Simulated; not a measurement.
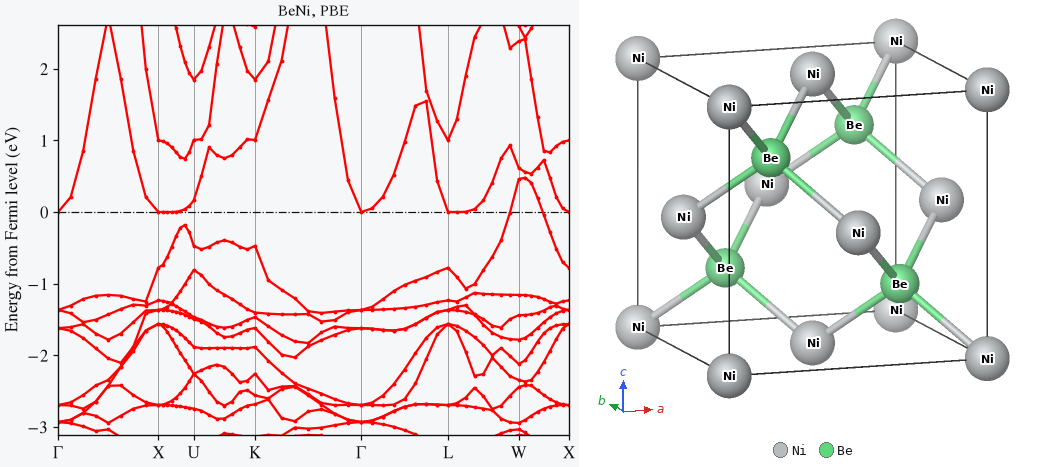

The picture comes from a calculation with the program.

Band structure, beside the structure. Energies are counted from the Fermi level. The path runs straight from each named point to the next.

Input of the run:

```
crystal:
  lattice:
    - [0.0, 2.185381, 2.185381]
    - [2.185381, 0.0, 2.185381]
    - [4.370762, 4.370762, 0.0]
  atoms:
    - { symbol: Ni, position: [0.0, 0.0, 0.0] }
    - { symbol: Ni, position: [0.0, 0.0, 0.5] }
    - { symbol: Be, position: [0.25, 0.25, 0.125] }
    - { symbol: Be, position: [0.25, 0.25, 0.625] }
  symmetry: { tolerance: 0.0003 }
kpoints:
  mp_grid: { grid: [12, 12, 6], shift: [0, 0, 0] }
  band_path:
    path:
      - [0.0, 0.0, 0.0]
      - [-0.5, 0.0, -1.0]
      - [-0.375, 0.25, -0.75]
      - [0.0, 0.375, -0.75]
      - [0.0, 0.0, 0.0]
      - [0.0, 0.5, 0.0]
      - [-0.25, 0.25, -1.0]
      - [-0.5, 0.0, -1.0]
    npoints: 8
magnetization:
  spin_polarized: false
scf:
  occupations: { method: fermi_dirac }
  lower_state_search: "off"
  max_iter: 200
hamiltonian:
  pseudopotentials: { kind: paw }
  xc: pbe
basis:
  ecutwfc: 420
  fft_grid_basis: typed
output:
  forces: true
  stress: true
  eigenvalues: true
  bader: true
  populations: true
  elf: true
  write_potential: true
  volumetric_format: npy
  dos:
    e_range: [-12, 8]
    de: 0.05
    projected: { site_lists: { Be: [Be], Ni: [Ni] } }
checkpoint:
  read: saved_state
```

**Is there a gap at the Fermi level?**

A metal: bands cross the Fermi level along this path.

The run has no spin polarisation, so a magnetic state may lie lower. The structure was built from a prototype or by substitution, so it need not be a known phase. The cell is at 28 GPa in this functional.

Cost: the run behind this (4 atoms in its input) took 87 s on one thread (processor not recorded). The program was a development build.
